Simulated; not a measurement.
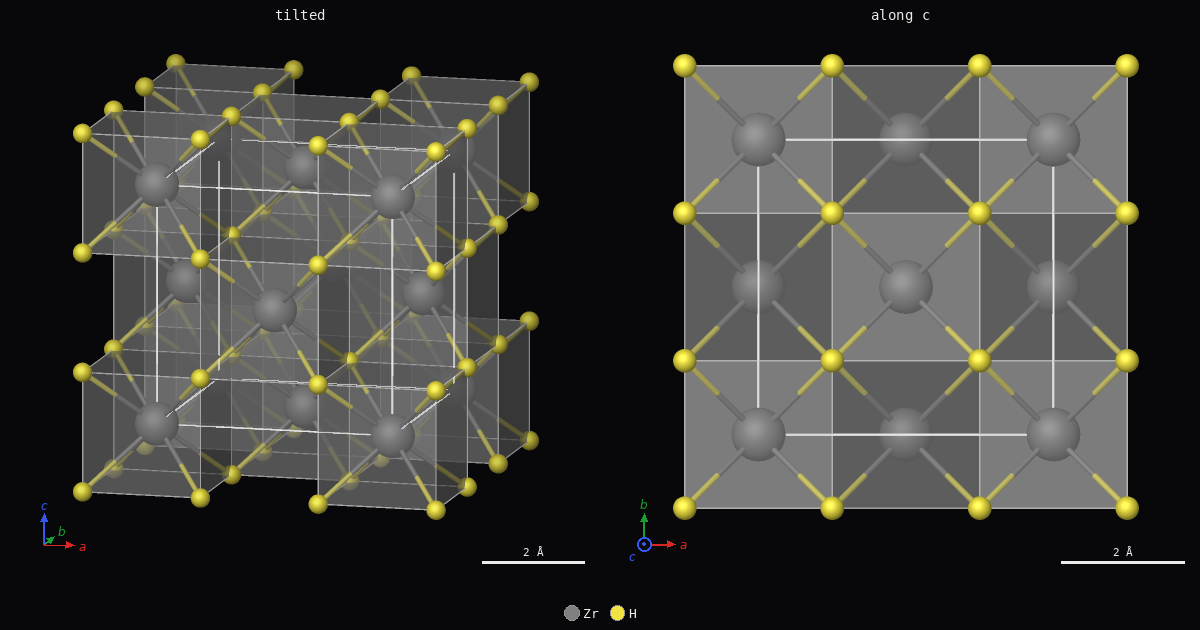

Crystal structure, polyhedral style, seen slightly off an axis and along the c axis. One conventional unit cell is framed, with atoms on its boundary repeated. Some neighbours outside the box are added.

ZrH2, fluorite (CaF₂ type), space group Fm-3m (No. 225), a = 4.809 Å, b = 4.809 Å, c = 4.809 Å, α = 90.00°, β = 90.00°, γ = 90.00°. Provenance: a structure type filled with these elements by a generator (whether the compound takes this form wasn't checked). Earlier steps of the study may have refined or changed the cell and positions. It was run through an electronic-structure code as a DFT input.

This one geometry was computed with an electronic-structure code (DFT, plane waves, PAW) at five levels of theory: LDA, r2SCAN, PBE, PBE with spin-orbit coupling and PBEsol.

**Which level gives the highest pressure at this volume, and what does that say about its equilibrium volume?**

Highest: PBE (-0.1 GPa) and PBE with spin-orbit coupling (-0.1 GPa), which points to the largest equilibrium volume. Lowest, with the smallest volume: LDA (-6.3 GPa). Levels within 0.5 GPa of each other can't be told apart.

**How does the band gap change with the level of theory?**

All levels give a metal.

**Collect the results in a table.**

| level | cutoff (eV) | k-mesh of the run's cell | gap (eV) | pressure (GPa) |
| --- | --- | --- | --- | --- |
| LDA | 420 | 12×12×12 | metal | -6.3 |
| r2SCAN | 500 | 12×12×12 | metal | -0.8 |
| PBE | 420 | 12×12×12 | metal | -0.1 |
| PBE with spin-orbit coupling | 420 | 12×12×12 | metal | -0.1 |
| PBEsol | 420 | 12×12×12 | metal | -3.9 |

Gaps are taken on the k-mesh, the band path or extra points of each run.

Wall time of the runs with 3 atoms in the input: LDA single point, 0.98 s; PBEsol single point, 1 s; r2SCAN single point, 2.9 s; PBE single point with spin-orbit coupling, 6 s; PBE single point, 11 s. They ran on 2 threads of Arm Neoverse V1. Launch command: `dft run input.yaml --threads 2 --pin off --max-ram 2662MiB --backend cpu --events-out ev --progress --plain --runs-dir out`. Each time covers all that its run computed. The hosts were shared with other jobs. The program was a development build.
